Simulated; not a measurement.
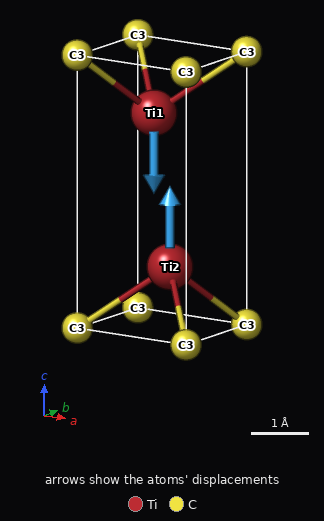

One vibrational mode of a crystal of Ti$_{2}$C (a generated structure) at the zone centre. The blue arrows give the relative displacements of the atoms. A ball-and-stick model of the cell of the calculation, seen slightly off an axis.

The calculation used DFT PBE+D3(BJ), scalar-relativistic, plane waves, PAW. Set-up: plane-wave cutoff 420 eV; k-point mesh 18 × 18 × 10; occupations fermi dirac; smearing width 0.15 eV; no spin polarisation.

The frequencies depend somewhat on the k-mesh and the smearing.

Question: Give the symmetry, activity and frequency of this mode.

Answer: This is the A₁g mode at 10.1 THz, optical level 2 of 4, counted from below, Raman-active by symmetry. The C atoms stay at rest; all motion is along c; atoms of one kind move against one another, with no net shift of their sublattice.

Time and hardware: the PBE+D3(BJ) phonon run behind this took 5.5 min of wall time on one thread of Arm Neoverse V1, with a peak memory of 2 GiB. The host was shared, and the program was a development build.
